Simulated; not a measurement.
Structure of Te:

```xyz
4
Lattice="4.8439 0.0000 0.0000 0.0000 4.8439 0.0000 0.0000 0.0000 4.8439" Properties=species:S:1:pos:R:3 pbc="T T T"
Te    0.0000    0.0000    0.0000
Te    0.0000    2.4219    2.4219
Te    2.4219    0.0000    2.4219
Te    2.4219    2.4219    0.0000
```

It is based on the input geometry of an electronic-structure calculation (not necessarily at equilibrium); the starting structure was generated, so it need not be a known form of this composition.

> Predict the first 3 clear peaks of the X-ray G(r) with σ = 0.10 Å, and name the atom pairs.

1. 3.43 Å: Te–Te at 3.43 Å
2. 4.84 Å: Te–Te at 4.84 Å
3. 5.93 Å: Te–Te at 5.93 Å

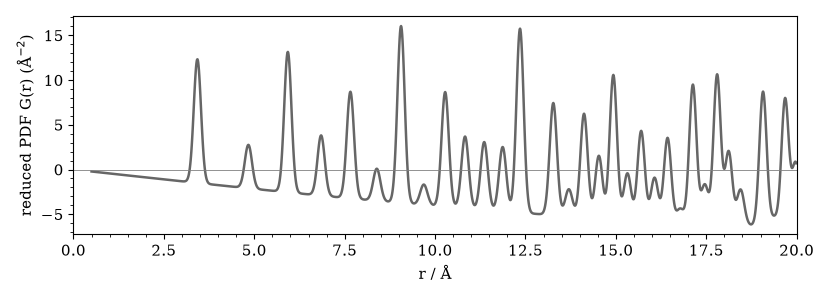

The curve is a calculated X-ray PDF: distances of the static structure, each pair weighted by the product of the atomic numbers (X-ray weights at Q = 0), broadened by Gaussians with σ = 0.10 Å, damped by exp(−(Q_damp r)²/2) with Q_damp = 0.040 Å⁻¹.

Run time: the run behind this took 9.4 s (wall time) on one thread of Intel Xeon Platinum 8259CL (Skylake/Cascade Lake). The host was shared with other jobs. The program was a development build.
